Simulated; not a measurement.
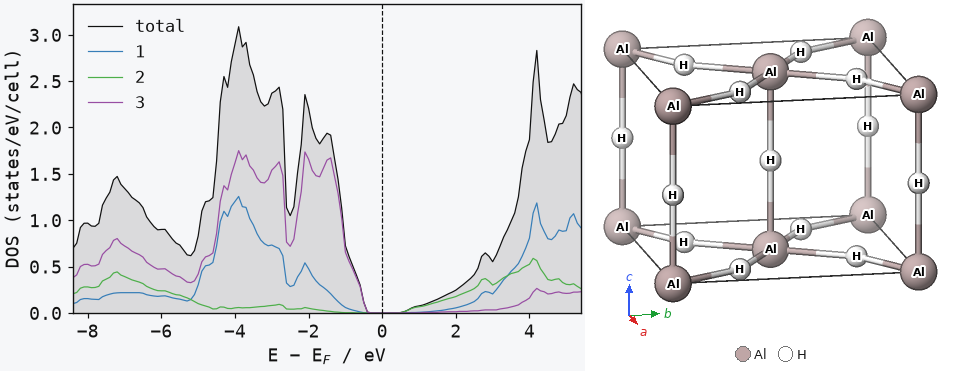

Density of states, beside the structure. Energies are counted from the Fermi level. The partial curves are projected on Löwdin-orthogonalised atomic shells.

Calculation on AlH3, space group P4/mbm, 8 atoms in the cell.

DFT PBE, scalar-relativistic, plane waves, PAW, no spin polarisation, 6×6×8 k mesh, 420 eV cutoff, Gaussian smearing of 0.02 eV.

Q: The numbered curves are projections. Which is which? The candidates: Al 3p, Al 3s, H 1s.

A: 1 is Al 3p; 2 is Al 3s; 3 is H 1s.

Q: Is there a gap at the Fermi level, and how wide?

A: There is a gap; over the k points computed it is 0.81 eV.

The structure is an invented one, so it need not be a known or stable phase.

Timing: the PBE single point behind this (8 atoms in its input) took 73 s on one thread of Arm Neoverse V1, with a peak memory of 0.38 GiB. The host was shared, and the program was a development build.
